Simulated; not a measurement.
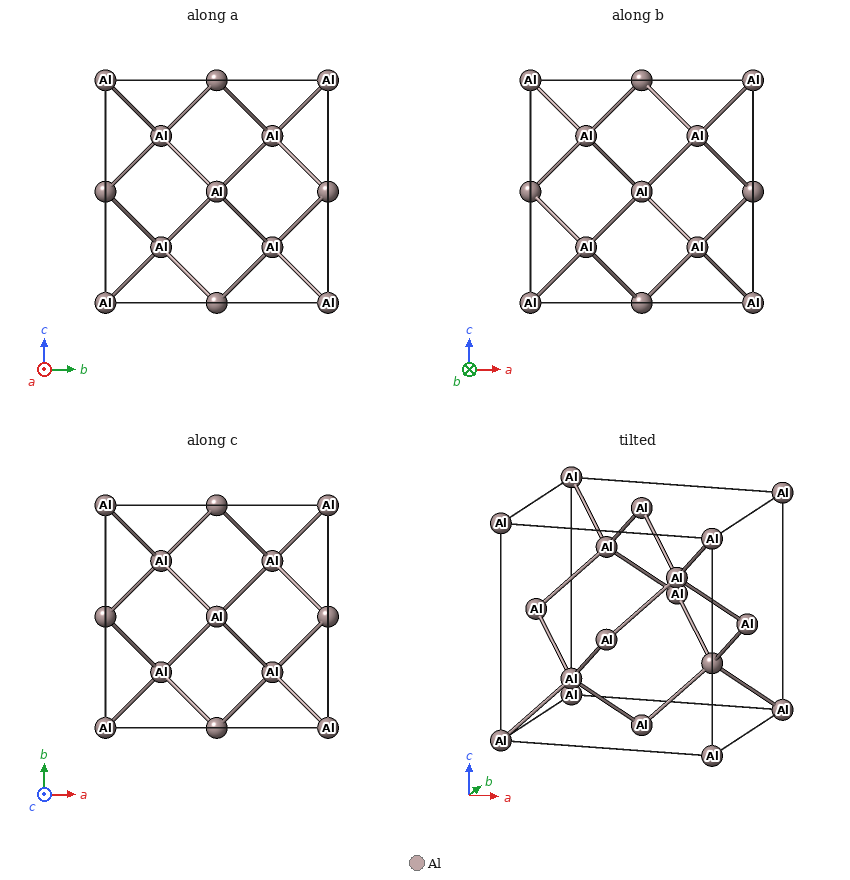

Shown here is a ball-and-stick view of the crystal, taken along the a axis, along the b axis, along the c axis and slightly off an axis. Lines trace the edges of the conventional unit cell.

Lattice parameters: a = 6.1268 Å, b = 6.1268 Å, c = 6.1268 Å, α = 90.000°, β = 90.000°, γ = 90.000°.

Q: Put the structure into a CIF with its space group and independent sites.

A:
```cif
data_structure
_symmetry_space_group_name_H-M 'F d -3 m :1'
_symmetry_Int_Tables_number 227
_cell_length_a 6.1268
_cell_length_b 6.1268
_cell_length_c 6.1268
_cell_angle_alpha 90.000
_cell_angle_beta 90.000
_cell_angle_gamma 90.000
_cell_volume 229.98
loop_
_atom_site_label
_atom_site_type_symbol
_atom_site_symmetry_multiplicity
_atom_site_Wyckoff_symbol
_atom_site_fract_x
_atom_site_fract_y
_atom_site_fract_z
_atom_site_occupancy
Al1 Al 8 a 0.2500 0.7500 0.7500 1
```

The initial geometry was a structure type filled with this element by a generator (whether the element takes this form wasn't checked). Earlier steps of the study may have refined or changed the cell and positions. It was the input of a calculation with the program.

Run time: the PBE equation of state behind this (2 atoms in its input) took 4.2 s on one thread (processor not recorded). The program was a development build.
